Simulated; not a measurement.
Input file:

```
crystal:
  lattice:
    - [4.0852975218, 0.0, 0.0]
    - [-2.0426487609, 3.5379714359, 0.0]
    - [0.0, 0.0, 33.7651760032]
  atoms:
    - { symbol: In, position: [0.3333333333, 0.6666666667, 0.3676088424] }
    - { symbol: In, position: [0.3333333333, 0.6666666667, 0.2839500299] }
    - { symbol: Se, position: [0.6666666667, 0.3333333333, 0.4053434179] }
    - { symbol: Se, position: [0.6666666667, 0.3333333333, 0.2462154544] }
  periodic: [true, true, false]
kpoints:
  mp_grid: { grid: [6, 6, 1] }
hamiltonian:
  xc: r2scan
scf:
  occupations: { method: fermi_dirac, width: 0.02 }
relax:
  f_tol: 0.005
  cell: {}
output:
  write_density: true
  write_potential: true
  elf: true
  volumetric_format: npy
```

The fields are those of the relaxed geometry.

Started from the GaSe-type monolayer prototype, which need not be the ambient phase.

The calculation used an electronic-structure code, DFT, r2SCAN, plane waves, PAW.

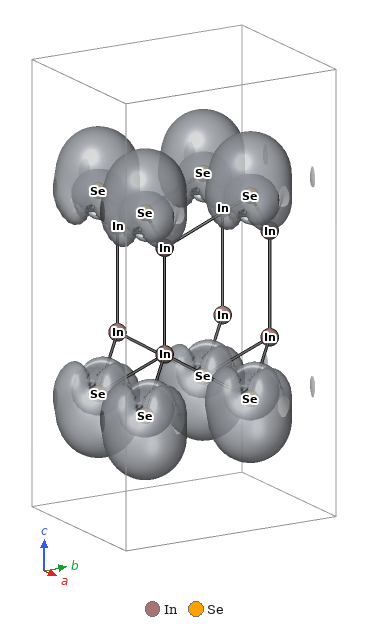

InSe (slab). Isosurface of the ELF at 0.75 (grey), seen slightly off an axis. Core shells and regions of very low density are left out. Sticks mark near contacts.

In a PAW calculation such maps are meaningful between the atoms, not at the nuclei.

Where are the electrons localised?

Answer. The surface consists of two regions wrapped around Se (the valence shell of each), counted in one cell of 4 atoms. Counts are for one cell; the picture repeats the cell along the surface. Along the contacts the grid gives the following. In–Se (2.65 Å): the ELF is about 0.55 at the midpoint. In–In (2.80 Å): the ELF reaches about 0.60 near the midpoint.

The r2SCAN relaxation behind this (4 atoms in its input) needed 39 s (wall time) on one NVIDIA H100 GPU, with 2 threads of AMD EPYC 7R13 (Zen 3). The host was shared, and the program was a development build.
